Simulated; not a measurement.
**SiGe: density, localisation and related maps**

Input

```
crystal:
  lattice:
    - [1.9725276598, 1.1388393754, 6.4639790173]
    - [-1.9725276598, 1.1388393754, 6.4639790173]
    - [0.0, -2.2776787508, 6.4639790173]
  atoms:
    - { symbol: Si, position: [0.4386671164, 0.4386671164, 0.4386671164] }
    - { symbol: Si, position: [0.5613328836, 0.5613328836, 0.5613328836] }
    - { symbol: Ge, position: [0.7319956702, 0.7319956702, 0.7319956702] }
    - { symbol: Ge, position: [0.2680043298, 0.2680043298, 0.2680043298] }
basis:
  ecutwfc: 420
kpoints:
  mp_grid: { grid: [12, 12, 12] }
hamiltonian:
  xc: pbe
  dispersion: d3bj
scf:
  occupations: { method: gaussian, width: 0.1 }
output:
  forces: true
  stress: true
  eigenvalues: true
  write_density: true
  write_potential: true
  elf: true
  volumetric_format: npy
relax:
  adjacent_minimum: "off"
  f_tol: 0.01
  max_steps: 80
  cell: { stress_tol: 0.05 }
```

Command:

```sh
dft run input.yaml --threads 1 --pin off --max-ram 2560MiB --backend cpu --events-out ev --progress --plain --runs-dir out
```

Below, planes, directions and counts refer to the conventional cell (a = 3.94 Å, b = 3.94 Å, c = 19.49 Å, α = 90.00°, β = 90.00°, γ = 120.00°).

The fields are those of the run's last geometry, not of the input's.

Space group R-3m; a structure generated by program, which may or may not match a known phase.

These are results of DFT PBE+D3(BJ), scalar-relativistic, plane waves, PAW, not measurements.

The density is the valence pseudo-density of a PAW calculation; it isn't the true density close to the nuclei.

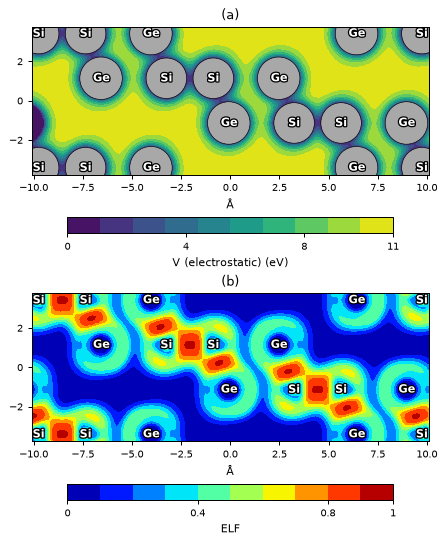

Figure 1. (a) electrostatic potential (local pseudopotential plus Hartree) felt by an electron; (b) ELF on the (110) plane of the conventional cell. Grey discs cover the atomic cores in the potential map.

Read the bonding off the picture.

Atoms in the plane: Si and Ge. Si–Si (2.39 Å): the ELF peaks at about 0.90 between the atoms. Si–Ge (2.41 Å): the ELF peaks at about 0.90 between the atoms. Outside the cores the potential energy rises away from the atoms and is highest about 2.6 Å from the nearest atoms; its zero is arbitrary.

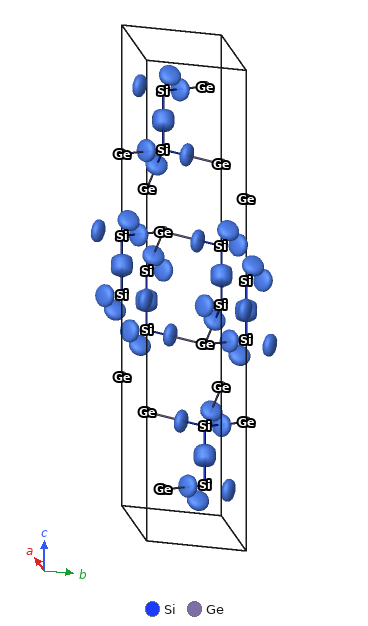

Figure 2. Isosurface of the ELF at 0.85 (blue), seen at an oblique angle. Core shells and regions of very low density are left out. Sticks mark near contacts.

Identify the bonds, lone pairs and shells in this picture.

The surface consists of 18 regions between bonded Ge–Si atoms and three regions between bonded Si–Si atoms, counted in one cell of 12 atoms. Any copies at cell faces, edges or corners count once.

Does the calculation make it a metal, or give it a gap?

It has no gap at the Fermi level in this calculation.

Cost: the PBE+D3(BJ) cell relaxation behind this (4 atoms in its input) took 4 min on one thread of Arm Neoverse N1, with a peak memory of 0.57 GiB. The host was shared with other jobs. The program was a development build.
